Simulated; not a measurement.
# GaF3: from a guess to a relaxed structure

Where does this trial cell of GaF3 go when cell and atoms are let free, and does the end survive a random kick?

Program: an electronic-structure code. Level of theory: DFT PBE, scalar-relativistic, plane waves, PAW. These are calculated values, not measurements.

## (1) The structure to begin with

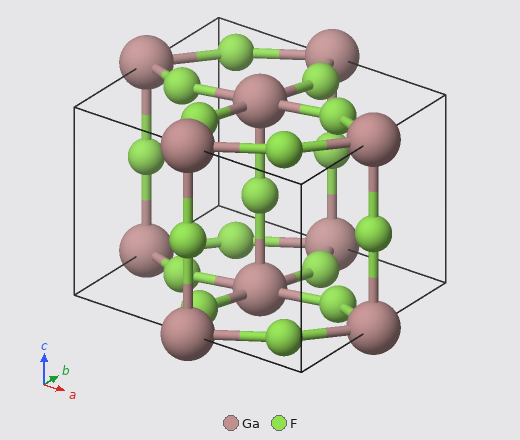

The starting structure, seen slightly off an axis (gallium pink, fluorine green). Atoms on the faces are drawn again on the opposite ones.

As a file:

```cif
data_structure
_symmetry_space_group_name_H-M 'P6/mmm'
_symmetry_Int_Tables_number 191
_cell_length_a 7.3667
_cell_length_b 7.3667
_cell_length_c 3.8301
_cell_angle_alpha 90.000
_cell_angle_beta 90.000
_cell_angle_gamma 120.000
_cell_volume 180.00
loop_
_atom_site_label
_atom_site_type_symbol
_atom_site_symmetry_multiplicity
_atom_site_Wyckoff_symbol
_atom_site_fract_x
_atom_site_fract_y
_atom_site_fract_z
_atom_site_occupancy
Ga1 Ga 3 f 0.50000 0.00000 0.00000 1
F1 F 3 g 0.50000 0.00000 0.50000 1
F2 F 6 l 0.58231 0.79115 0.00000 1
```

The start is the relaxed end of an invented cell (made as: 6-connected net, bridging atoms on its edges (P6/mmm, No. 191)), taken up again for a closer look.

## (2) Probe: one point on a coarse mesh

Input file input.yaml:

```yaml
crystal:
  lattice:
    - [7.3667155, 0.0, 0.0]
    - [-3.6833578, 6.3797628, 0.0]
    - [0.0, 0.0, 3.8300578]
  atoms:
    - { symbol: Ga, position: [0.5, 0.0, 0.0] }
    - { symbol: Ga, position: [0.5, 0.5, 0.0] }
    - { symbol: Ga, position: [0.0, 0.5, 0.0] }
    - { symbol: F, position: [0.5, 0.0, 0.5] }
    - { symbol: F, position: [0.582306, 0.791153, 0.0] }
    - { symbol: F, position: [0.417694, 0.208847, 0.0] }
    - { symbol: F, position: [0.208847, 0.791153, 0.0] }
    - { symbol: F, position: [0.791153, 0.208847, 0.0] }
    - { symbol: F, position: [0.5, 0.5, 0.5] }
    - { symbol: F, position: [0.208847, 0.417694, 0.0] }
    - { symbol: F, position: [0.791153, 0.582306, 0.0] }
    - { symbol: F, position: [0.0, 0.5, 0.5] }
basis:
  ecutwfc: 420
kpoints:
  mp_grid: { grid: [3, 3, 4] }
hamiltonian:
  xc: pbe
scf:
  occupations: { method: gaussian, width: 0.1 }
  lower_state_search: "off"
output:
  forces: true
  stress: true
  eigenvalues: true
```

Command:

```sh
> dft run input.yaml --threads 4 --pin off --max-ram 8192MiB --backend cpu --events-out ev --progress --plain --runs-dir out
```

Log:

```text
Warning: RAYON_NUM_THREADS=4 ignored (pool sized by the plan → 4); use --threads N
Engine: dft, aarch64-unknown-linux-gnu
Pseudopotentials: kind: paw
Pseudopotential: Ga, paw, valence charge 13, recommended cutoff 420 eV (normal), Ga.paw
Pseudopotential: F, paw, valence charge 7, recommended cutoff 420 eV (normal), F.paw
Functional definition: PBE
  parameter kappa = 0.804
  parameter beta = 0.06672455060314922
  exchange = pbe_x(kappa = kappa, mu = beta*pi^2/3)
  correlation = pbe_c(beta = beta)
Crystal: 12 atoms, lattice volume = 180.005 Å³
Basis set: ecut = 420 eV, 3517 PW (Γ), exchange–correlation on 100×100×54 points (8 copies of the dense FFT grid, shifted against one another)
Bands: 63, of which v1, the nominal top of the filled ones, is band 51 counted from 1 (50 counted from 0)
Symmetry: 24 space group operations
Space group: P6/mmm (ITA 191), of the structure as read, at distance tolerance 5.6e-5 Å
k-points: 9 of 36
Non-local potential: Ga, projectors of the file, l = 0: 2, l = 1: 2, l = 2: 3, l = 3: 1
Non-local potential: F, projectors of the file, l = 0: 2, l = 1: 2, l = 2: 1
PAW form: soft (Blöchl's): semilocal exchange-correlation on the pseudo side does not see the compensation charge
PAW one-centre angular grid: Ga, 590 points (default); XC on 64 Gauss nodes
PAW one-centre angular grid: F, 110 points (default); XC on 64 Gauss nodes
Initial density: superposition of atomic densities (neutral atoms: chi_scale 0, normalization atom), corrected by the library's trained network
Initial wavefunctions: pseudopotential atomic-orbital guess
Functional: x = pbe(κ = 0.804, μ = 0.2195149727645171), c = pbe(β = 0.06672455060314922)
SCF iter   1: F=—  HF=-18630.366792 eV  |F-HF|=—  |Δ(HF+E_count)|=         —  Δρ=1.06e-3  dr2=1.88e-3  ethr=1.77e-3  ⟨swp⟩=6.1  Hψ=2030  notcnv=0  defer=17
preconditioner: auto → Resta (q_TF=auto, 2.482 Å⁻¹)  ε∞=3.1  [insulator: Δε(μ)=4.358 eV  Ē_g=19.394 eV  σ=0.100 eV  W_gap=1.00  n_scr=44 (ndim 8)  ℏωp=28.0 eV  f_vac=0.318  D(μ)=0.00/eV (n_scr^D=0)  ε∞_Penn≈3.1  vacuum switching on, ρ_ref=2.7e-2 e/Å³]
SCF iter   2: F=—  HF=-18630.370593 eV  |F-HF|=—  |Δ(HF+E_count)|=   3.80e-3  Δρ=5.34e-4  dr2=5.54e-4  ethr=1.85e-6  ⟨swp⟩=2.4  Hψ=1176  notcnv=0  defer=33
SCF iter   3: F=—  HF=-18630.373035 eV  |F-HF|=—  |Δ(HF+E_count)|=   2.44e-3  Δρ=2.05e-4  dr2=4.79e-5  ethr=5.43e-7  ⟨swp⟩=2.6  Hψ=952  notcnv=0  defer=4
automatic band count: iteration 3 solves 59 bands in place of 63: the levels show a gap, and the empty bands left out lie too high to hold charge; the band table lists the bands solved (type scf.n_extra_bands for more)
SCF iter   4: F=—  HF=-18630.373093 eV  |F-HF|=—  |Δ(HF+E_count)|=   5.78e-5  Δρ=6.38e-5  dr2=6.04e-6  ethr=4.70e-8  ⟨swp⟩=2.0  Hψ=891  notcnv=0  defer=9
SCF iter   5: F=—  HF=-18630.373091 eV  |F-HF|=—  |Δ(HF+E_count)|=   1.51e-6  Δρ=2.28e-5  dr2=7.74e-7  ethr=5.92e-9  ⟨swp⟩=2.1  Hψ=766  notcnv=0  defer=9
SCF iter   6: F=—  HF=-18630.373091 eV  |F-HF|=—  |Δ(HF+E_count)|=   1.89e-7  Δρ=1.61e-5  dr2=2.56e-7  ethr=7.59e-10  ⟨swp⟩=2.0  Hψ=974  notcnv=0  defer=9
SCF iter   7: F=-18630.373091 eV  HF=-18630.373091 eV  |F-HF|=8.40e-10  |Δ(HF+E_count)|=   1.04e-7  Δρ=1.66e-6  dr2=3.28e-9  ethr=9.80e-11  ⟨swp⟩=8.9  Hψ=2204  notcnv=0
SCF 1 converged in 7 iterations: F = -18630.373091 eV  dr2 = 3.28e-9
SCF converged after 7 iterations
Free energy (F): -18630.373091 eV
Harris-Foulkes:  -18630.373091 eV  (|F-HF|=8.40e-10)
Internal energy: -18630.373091 eV  (E = F + TS)
E sigma→0 (E₀):  -18630.373091 eV
Fermi energy:    1.564401 eV
--- Per-component energies (eV) ---
  E_band       = -875.681369
  E_kinetic    = 2200.754507
  E_local      = -15417.141007  (includes V_loc(G=0)·N_el)
  E_nonlocal   = 1973.574426
  E_hartree    = 6675.508776
  E_xc         = -911.062617
  E_vxc        = -1077.620724  (∫ρ·V_xc dr)
  E_paw        = -7817.570147  (= ΣΔE_a)
  E_vpaw       = -1906.289874  (= ΣTr[D̂ρ^β])
  E_aug_tail   = 0.018586  (compensation charges beyond the density's cutoff)
  E_ewald      = -5334.455615
  E_smearing   = -0.000000  (= −TS)
  E_closure    = -0.000000  (closes the sum)
  Σ components = -18630.373091   (vs F -18630.373091, Δ=0.00e0)
--- Forces (eV/Å), atoms counted from 1 ---
  atom   1  Ga     0.00000000     0.00000000     0.00000000
  atom   2  Ga    -0.00000000    -0.00000000     0.00000000
  atom   3  Ga     0.00000000    -0.00000000     0.00000000
  atom   4  F      0.00000000     0.00000000     0.00000000
  atom   5  F     -0.00010189    -0.00005883     0.00000000
  atom   6  F      0.00010189     0.00005883    -0.00000000
  atom   7  F      0.00010189    -0.00005883     0.00000000
  atom   8  F     -0.00010189     0.00005883    -0.00000000
  atom   9  F      0.00000000    -0.00000000     0.00000000
  atom  10  F     -0.00000000     0.00011765    -0.00000000
  atom  11  F      0.00000000    -0.00011765     0.00000000
  atom  12  F      0.00000000     0.00000000     0.00000000
  max |Σ_I F_I| component: 5.01e-19 eV/Å
--- Stress (GPa, compression-positive) ---
       -0.020229      -0.000000       0.000000
       -0.000000      -0.020229      -0.000000
        0.000000      -0.000000      -0.011500
  P = ⅓ Tr σ = -0.0173 GPa (-0.173 kbar)
--- Band table (eV; the first three rows and the last of 9) ---
  k-point 0: bands = ["-21.8070", "-21.3004", "-21.3004", "-21.0003", "-21.0003", "-20.9885", "-20.8331", "-20.8331", "-20.8181", "-12.4753", "-12.1983", "-12.1983", "-12.1051", "-12.0530", "-12.0513", "-12.0513", "-12.0128", "-12.0067", "-12.0067", "-12.0058", "-12.0058", "-11.5779", "-11.5779", "-11.5726", "-5.1149", "-5.1149", "-4.8683", "-4.8027", "-4.3881", "-4.3881", "-4.3577", "-4.3577", "-3.0000", "-2.9829", "-1.8678", "-1.8678", "-1.5700", "-1.5700", "-1.5572", "-1.5343", "-1.4815", "-1.4784", "-1.4784", "-1.3476", "-1.3295", "-1.3295", "-1.2831", "-1.2694", "-1.2694", "-1.2425", "-1.2425", "3.7446", "7.4482", "7.4482", "9.3214", "10.6710", "10.7062", "10.7062", "11.9073"]
  k-point 1: bands = ["-21.6778", "-21.1820", "-21.1820", "-20.9936", "-20.9936", "-20.9816", "-20.8587", "-20.8478", "-20.8478", "-12.4750", "-12.3072", "-12.3072", "-12.1063", "-12.0770", "-12.0739", "-12.0739", "-12.0322", "-12.0259", "-12.0259", "-12.0244", "-12.0244", "-11.9586", "-11.7425", "-11.7425", "-6.3787", "-6.3787", "-4.7519", "-4.7057", "-4.2341", "-4.2341", "-2.8977", "-2.7928", "-2.7010", "-2.7010", "-2.3813", "-2.3813", "-2.1564", "-1.7891", "-1.5313", "-1.4868", "-1.4868", "-1.4379", "-1.4379", "-1.3885", "-1.3697", "-1.3697", "-1.2111", "-1.2111", "-0.9519", "-0.9519", "-0.9102", "5.0017", "8.1209", "8.1209", "9.8833", "10.8051", "10.8051", "10.8713", "11.6416"]
  k-point 2: bands = ["-21.5232", "-21.0294", "-21.0294", "-20.9868", "-20.9868", "-20.9747", "-20.9217", "-20.8919", "-20.8919", "-12.5037", "-12.5037", "-12.4745", "-12.3289", "-12.1009", "-12.1008", "-12.0963", "-12.0963", "-12.0514", "-12.0449", "-12.0449", "-12.0404", "-12.0404", "-11.8323", "-11.8323", "-6.8798", "-6.8798", "-4.6276", "-4.6156", "-4.1004", "-4.1004", "-2.7436", "-2.6325", "-2.6325", "-2.5066", "-2.3873", "-2.3799", "-1.6999", "-1.6999", "-1.6568", "-1.6568", "-1.5280", "-1.5017", "-1.4754", "-1.4754", "-1.4736", "-1.4736", "-1.1458", "-1.1458", "-0.6537", "-0.6174", "-0.6174", "6.6570", "9.5714", "9.5714", "10.0649", "10.8762", "10.8762", "11.0746", "11.0746"]
  k-point 8: bands = ["-21.3203", "-21.3203", "-21.1320", "-20.9419", "-20.9419", "-20.9068", "-20.9068", "-20.8919", "-20.8841", "-12.4518", "-12.4071", "-12.4071", "-12.1767", "-12.1767", "-12.0863", "-12.0846", "-12.0846", "-12.0622", "-12.0622", "-12.0596", "-12.0596", "-12.0550", "-12.0294", "-11.8333", "-7.3127", "-6.2258", "-6.2258", "-3.4753", "-3.4753", "-3.2526", "-2.8076", "-2.8076", "-2.6039", "-2.5960", "-2.5960", "-2.2998", "-2.2998", "-1.9909", "-1.9458", "-1.7939", "-1.6397", "-1.6397", "-1.3546", "-1.3546", "-1.2179", "-1.2179", "-1.0168", "-0.9666", "-0.8149", "-0.7423", "-0.7423", "7.8725", "7.8725", "8.4801", "10.6228", "10.6228", "10.7346", "11.5983", "11.7567"]
```

It took 2 s on 4 threads of Arm Neoverse V1, shared host; peak memory 0.58 GiB.

The probe gives pressure 0.0 GPa, largest force 0.00 eV/Å, gap on this mesh 4.36 eV. The coarse relaxation is skipped.

## (3) Full relaxation

input.yaml, as its differences from that of step 2:

```diff
@@ -21,3 +21,3 @@
 kpoints:
-  mp_grid: { grid: [3, 3, 4] }
+  mp_grid: { grid: [6, 6, 6] }
 hamiltonian:
@@ -25,4 +25,3 @@
 scf:
-  occupations: { method: gaussian, width: 0.1 }
-  lower_state_search: "off"
+  occupations: { method: gaussian, width: 0.02 }
 output:
@@ -31 +30,10 @@
   eigenvalues: true
+  write_density: true
+  write_potential: true
+  elf: true
+  volumetric_format: npy
+relax:
+  adjacent_minimum: "off"
+  f_tol: 0.01
+  max_steps: 80
+  cell: { stress_tol: 0.05 }
```

Command:

```sh
> dft run input.yaml --threads 4 --pin off --max-ram 8192MiB --backend cpu --events-out ev --progress --plain --runs-dir out
```

Log (excerpt; [...] marks lines left out):

```text
Warning: RAYON_NUM_THREADS=4 ignored (pool sized by the plan → 4); use --threads N
[...]
[... 4 set-up lines as earlier in the session ...]
[...]
Crystal: 12 atoms, lattice volume = 180.005 Å³
Basis set: ecut = 420 eV, 3517 PW (Γ), exchange–correlation on 100×100×54 points (8 copies of the dense FFT grid, shifted against one another)
Bands: 63, of which v1, the nominal top of the filled ones, is band 51 counted from 1 (50 counted from 0)
[... 2 set-up lines as earlier in the session ...]
k-points: 28 of 216
[...]
SCF iter   1: F=—  HF=-18630.368475 eV  |F-HF|=—  |Δ(HF+E_count)|=         —  Δρ=1.06e-3  dr2=1.88e-3  ethr=1.77e-3  ⟨swp⟩=6.1  Hψ=6212  notcnv=0  defer=43
[...]
WARN: The output density's exchange-correlation potential varies sharply where the density is thin. Do not read a vacuum level from v_tot or v_xc, or from such a field of the output density. On a cell that repeats whose density bears no net charge and no dipole along the vacuum's axis use [...]
       -0.000000      -0.000000      -0.006707
  P = ⅓ Tr σ = -0.0149 GPa (-0.149 kbar)
--- Band table (eV; the first three rows and the last of 28) ---
[...]
--- Relaxed structure (1 steps of the walk, 1 accepted, 1 SCFs on fresh bases) ---
  F+E_penalty+E_count = -18630.37478308 eV   max|allowed force component| = 7.727e-5 eV/Å   (the final SCF, on the basis selected at the relaxed cell)
  cell:  # Å, volume = 180.0047 Å³
    - [7.36671551994596, 2.8867513545844837e-8, 0.0]
    - [-3.6833577849729804, 6.379762768292535, 0.0]
    - [0.0, 0.0, 3.8300578]
  atoms:
    - { symbol: Ga, position: [0.5, 0.0, 0.0] }
    - { symbol: Ga, position: [0.5, 0.5, 0.0] }
    - { symbol: Ga, position: [0.0, 0.49999999999999994, 0.0] }
    - { symbol: F, position: [0.5, 0.0, 0.5] }
    - { symbol: F, position: [0.582306, 0.791153, 0.0] }
    - { symbol: F, position: [0.417694, 0.208847, 0.0] }
    - { symbol: F, position: [0.20884700000000006, 0.791153, 0.0] }
    - { symbol: F, position: [0.7911530000000001, 0.20884699999999998, 0.0] }
    - { symbol: F, position: [0.5, 0.5, 0.5] }
    - { symbol: F, position: [0.208847, 0.41769399999999995, 0.0] }
    - { symbol: F, position: [0.791153, 0.5823059999999999, 0.0] }
    - { symbol: F, position: [0.0, 0.49999999999999994, 0.5] }
```

It took 14 s on 4 threads of Arm Neoverse V1, shared host; peak memory 0.7 GiB.

The steps of the relaxation:

```csv
step,E - E(step 1) (eV/cell),largest force component (eV/Å),pressure (GPa),volume (Å³)
1,0.0000,0.0001,-0.01,180.00
2,0.0000,0.0001,-0.01,180.00
```

Step 1 is the start. Step 2 repeats the geometry before it on a plane-wave basis chosen anew for that cell, so its energy need not be comparable with the rows above.

|  | before | after | change |
| --- | --- | --- | --- |
| a (Å) | 7.367 | 7.367 | 0.0 % |
| b (Å) | 7.367 | 7.367 | 0.0 % |
| c (Å) | 3.830 | 3.830 | 0.0 % |
| volume (Å³/atom) | 15.00 | 15.00 | 0.0 % |
| shortest distance (Å) | 1.915 | 1.915 | 0.0 % |
| space group (0.01 Å) | P6/mmm | P6/mmm | same |

Forces and stress were held to the start's 24 operations: a distortion of lower symmetry was not tested.

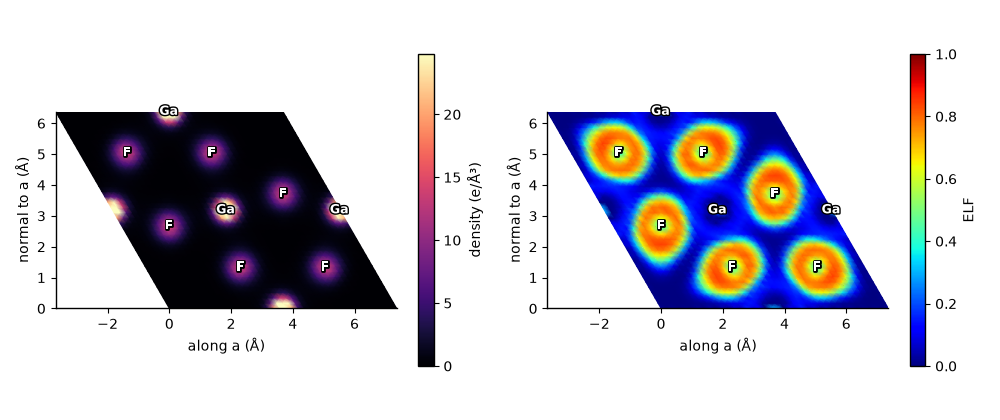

Density (left) and ELF (right) in a lattice plane of the grid's cell (edges 7.37 and 7.37 Å, at 0.000 of the third edge), which holds Ga and F. Only atoms in the plane are labelled; the density scale stops at 24.80 e/Å³. Both are smooth fields of the valence electrons: close to the nuclei they are not physical.

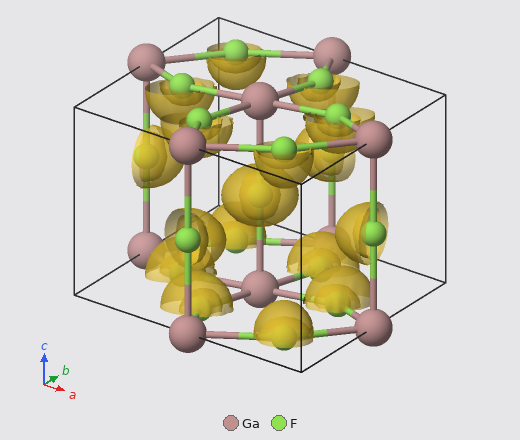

Surface of ELF = 0.78, drawn in one cell.

Maxima of ELF outside the ion cores: 0.84 in the shell around F, 0.6 Å from F; 0.84 beside F, off the lines to its neighbours, 0.6 Å from F.

## (4) Kick test: the unmoved cell on a coarse mesh

Input file input.yaml:

```yaml
crystal:
  lattice:
    - [0.0, 0.0, 3.8300578]
    - [7.3667155199, 2.89e-08, 0.0]
    - [-3.683357785, 6.3797627683, 0.0]
  atoms:
    - { symbol: Ga, position: [0.0, 0.5, 1.0] }
    - { symbol: Ga, position: [0.0, 0.5, 0.5] }
    - { symbol: Ga, position: [0.0, 1.0, 0.5] }
    - { symbol: F, position: [0.5, 0.5, 1.0] }
    - { symbol: F, position: [0.0, 0.582306, 0.791153] }
    - { symbol: F, position: [0.0, 0.417694, 0.208847] }
    - { symbol: F, position: [0.0, 0.208847, 0.791153] }
    - { symbol: F, position: [0.0, 0.791153, 0.208847] }
    - { symbol: F, position: [0.5, 0.5, 0.5] }
    - { symbol: F, position: [0.0, 0.208847, 0.417694] }
    - { symbol: F, position: [0.0, 0.791153, 0.582306] }
    - { symbol: F, position: [0.5, 1.0, 0.5] }
basis:
  ecutwfc: 420
kpoints:
  mp_grid: { grid: [4, 3, 3] }
hamiltonian:
  xc: pbe
scf:
  occupations: { method: gaussian, width: 0.1 }
  lower_state_search: "off"
output:
  forces: true
  stress: true
  eigenvalues: true
```

Command:

```sh
> dft run input.yaml --threads 4 --pin off --max-ram 8192MiB --backend cpu --events-out ev --progress --plain --runs-dir out
```

Log (excerpt; [...] marks lines left out):

```text
Warning: RAYON_NUM_THREADS=4 ignored (pool sized by the plan → 4); use --threads N
[...]
[... 4 set-up lines as earlier in the session ...]
[...]
Crystal: 12 atoms, lattice volume = 180.005 Å³
Basis set: ecut = 420 eV, 3517 PW (Γ), exchange–correlation on 54×100×100 points (8 copies of the dense FFT grid, shifted against one another)
Bands: 63, of which v1, the nominal top of the filled ones, is band 51 counted from 1 (50 counted from 0)
[... 2 set-up lines as earlier in the session ...]
k-points: 9 of 36
[...]
SCF iter   1: F=—  HF=-18630.366691 eV  |F-HF|=—  |Δ(HF+E_count)|=         —  Δρ=1.06e-3  dr2=1.89e-3  ethr=1.77e-3  ⟨swp⟩=5.9  Hψ=2033  notcnv=0  defer=17
[...]
SCF iter   7: F=-18630.373091 eV  HF=-18630.373091 eV  |F-HF|=1.20e-9  |Δ(HF+E_count)|=   1.03e-7  Δρ=1.74e-6  dr2=3.44e-9  ethr=9.80e-11  ⟨swp⟩=8.6  Hψ=2205  notcnv=0
[...]
SCF converged after 7 iterations
Free energy (F): -18630.373091 eV
[...]
E sigma→0 (E₀):  -18630.373091 eV
Fermi energy:    1.564402 eV
[...]
--- Forces (eV/Å), atoms counted from 1 ---
  atom   1  Ga    -0.00000000    -0.00000000     0.00000000
  atom   2  Ga    -0.00000000     0.00000000     0.00000000
  atom   3  Ga     0.00000000     0.00000000     0.00000000
  atom   4  F      0.00000000     0.00000000     0.00000000
  atom   5  F     -0.00010142    -0.00005856     0.00000000
  atom   6  F      0.00010142     0.00005856    -0.00000000
  atom   7  F      0.00010142    -0.00005856    -0.00000000
  atom   8  F     -0.00010142     0.00005856     0.00000000
[...]
--- Stress (GPa, compression-positive) ---
       -0.020228      -0.000000      -0.000000
       -0.000000      -0.020228       0.000000
       -0.000000       0.000000      -0.011499
  P = ⅓ Tr σ = -0.0173 GPa (-0.173 kbar)
--- Band table (eV; the first three rows and the last of 9) ---
[...]
```

It took 2 s on 4 threads of Arm Neoverse V1, shared host; peak memory 0.57 GiB.

The cell holds 12 atoms.

(Continued in part 2 of 2.)
